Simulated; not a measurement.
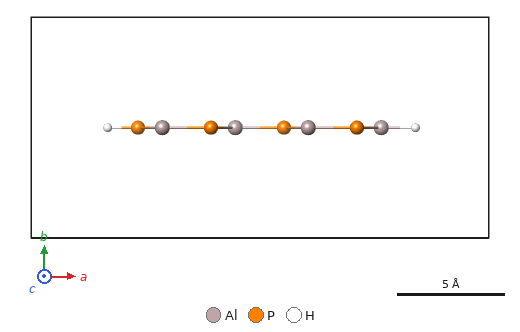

A wire of composition Al₂P₂H, before the relaxation. The picture is a ball-and-stick view of the 2 repeat of the cell, with the vacuum cut short, seen along the c axis.

Case: zigzag ribbon, 4 formula units a period, edges capped with H, edge spins opposed.

Method: DFT PBE, scalar-relativistic, plane waves, PAW.

The input:
```yaml
crystal:
  lattice:
    - [23.4, 0.0, 0.0]
    - [0.0, 9.3, 0.0]
    - [0.0, 0.0, 3.9395179293]
  atoms:
    - { symbol: Al, position: [0.3017537, 0.4998657827, 0.0] }
    - { symbol: Al, position: [0.4475538114, 0.4998657827, 0.5] }
    - { symbol: Al, position: [0.5933539227, 0.4998657827, 1.0] }
    - { symbol: Al, position: [0.739154034, 0.4998657827, 0.5], spin: -1.0 }
    - { symbol: P, position: [0.2531536629, 0.5001342173, 0.5], spin: 1.0 }
    - { symbol: P, position: [0.3989537742, 0.5001342173, 0.0] }
    - { symbol: P, position: [0.5447538856, 0.5001342173, 0.5] }
    - { symbol: P, position: [0.6905539969, 0.5001342173, 0.0] }
    - { symbol: H, position: [0.8075300612, 0.5000546148, 0.5] }
    - { symbol: H, position: [0.1924699388, 0.4999666288, 0.5] }
basis:
  ecutwfc: 420
kpoints:
  mp_grid: { grid: [1, 1, 14] }
hamiltonian:
  xc: pbe
scf:
  occupations: { method: gaussian, width: 0.05 }
output:
  forces: true
  stress: true
  eigenvalues: true
  populations: true
  write_density: true
  write_potential: true
  elf: true
  volumetric_format: npy
magnetization:
  spin_polarized: true
relax:
  adjacent_minimum: "off"
  f_tol: 0.02
  max_steps: 45
  cell: { fix: [a, b, alpha, beta, gamma], stress_tol: 0.03 }
```

Launched with:
```bash
dft run input.yaml --threads 4 --pin off --max-ram 11264MiB --backend cpu --events-out ev --progress --plain --runs-dir out
```

Question: Predict the outcome.

Answer: H10 moves most relative to the centre of the atoms: 2.74 Å. Largest moves by element: H 2.74 Å, P 1.92 Å, Al 1.18 Å. Along the periodic axis the drawn cell goes c 7.879 → 7.662 Å (−2.8 %). Near-neighbour distances that change, for instance: Al2–P6 2.274 → 2.337 Å, Al3–P7 2.274 → 2.326 Å, Al1–P5 2.274 → 2.317 Å, Al4–P8 2.274 → 2.308 Å. Bond angles that change, for instance: Al1–P6–Al2 120.0° → 85.8°, Al2–P7–Al3 120.0° → 91.4°, Al3–P8–Al4 120.0° → 102.1°. Over 34 accepted moves (40 points after the start) the energy falls by 0.464 eV per cell of the calculation. Largest force component: 0.52 eV/Å at the start, 0.013 eV/Å at the end. The line search rejected the trial steps at points 8, 12, 21, 26, 31 of the run, counted from 0. The SCF was repeated once at an unchanged geometry on a basis and grid sized afresh for the cell, which shifted the energy by 1.3 meV per cell of the calculation at most. The program noted that the starting moments weren't kept. The run took 33 min on 4 threads of Intel(R) Xeon(R) Processor @ 2.50GHz (Skylake/Cascade Lake), on a shared host, peak memory 1.4 GiB.

Final geometry:

```xyz
10
Lattice="23.4000 0.0000 0.0000 0.0000 9.3000 0.0000 0.0000 0.0000 3.8311" Properties=species:S:1:pos:R:3 pbc="T T T"
Al    8.1235    5.0423    0.0000
Al   10.6165    5.3388    1.9155
Al   13.1151    4.3058    0.0000
Al   16.1172    4.6593    1.9155
P     6.9010    4.5915    1.9155
P     9.9177    6.4813    0.0000
P    12.0457    3.5316    1.9155
P    15.1028    5.4528    0.0000
H    17.5307    3.9293    1.9155
H     6.8098    3.1674    1.9155
```

After the run, drawn alike:

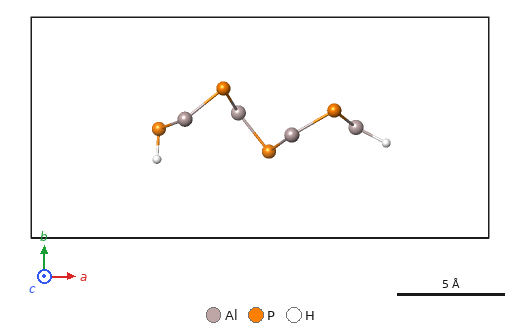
